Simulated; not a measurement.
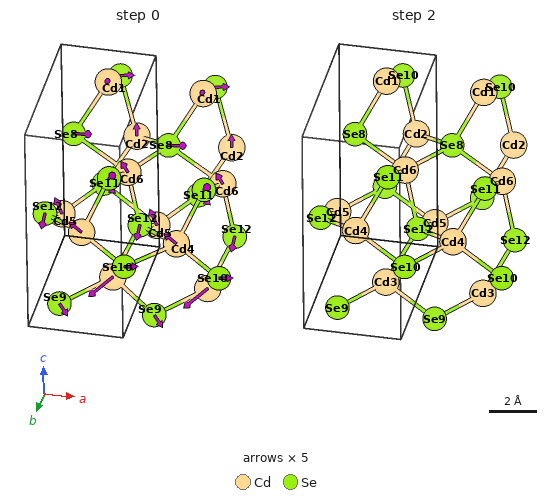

The structure of a crystal of CdSe (a generated structure, set up in P1) (coarse preliminary run) before (left) and after (right) a relaxation, at one scale. The purple arrows give the displacements (the part carried along by the change of the cell is left out), magnified 5 times.

Style: ball-and-stick. Shown: the cell of the calculation, repeated 2 × 1 × 1 with one cell outlined, from a free direction.

Level of theory: DFT PBE, scalar-relativistic, plane waves, PAW. Set-up: plane-wave cutoff 420 eV; k-point mesh 6 × 4 × 2; occupations gaussian; smearing width 0.2 eV; no spin polarisation; cell and atoms relaxed; force threshold 0.025 eV/Å; at most 60 steps.

What changed between the two?

Answer. The run was cut off at its time limit before it had confirmed the relaxation, so the last structure need not be the relaxed one. The largest move relative to the cell is that of a Cd atom, 0.33 Å roughly along [−1 1 0]. By element the largest moves are Cd 0.33 Å, Se 0.27 Å. The drawn cell changes as follows: a 4.201 → 4.303 Å (+2.4 %), b 7.308 → 7.410 Å (+1.4 %), c 9.952 → 9.944 Å (−0.1 %), α 89.5° → 90.0°, β 90.9° → 90.1°; the volume changes by +3.8 %. Among the contacts that change: Cd–Se 3.077 → 2.702 Å, Cd–Se 2.383 → 2.691 Å, Cd–Se 3.012 → 2.733 Å, Cd–Se 2.461 → 2.699 Å. Among the angles between lasting bonds that change: Cd–Se–Cd 142.1° → 129.6°, Cd–Se–Cd 92.7° → 103.9°, Cd–Se–Cd 126.3° → 137.4°. The space group stays P1 (No. 1). After 2 geometry steps the energy has fallen by 1.341 eV per cell of the calculation. Largest force component: 2.2 eV/Å at the start, 0.016 eV/Å at the end. The pressure goes from 4.08 to −0.04 GPa. Cost: 9 min on 1 thread of Arm Neoverse V1 (shared host), peak memory 1 GiB.
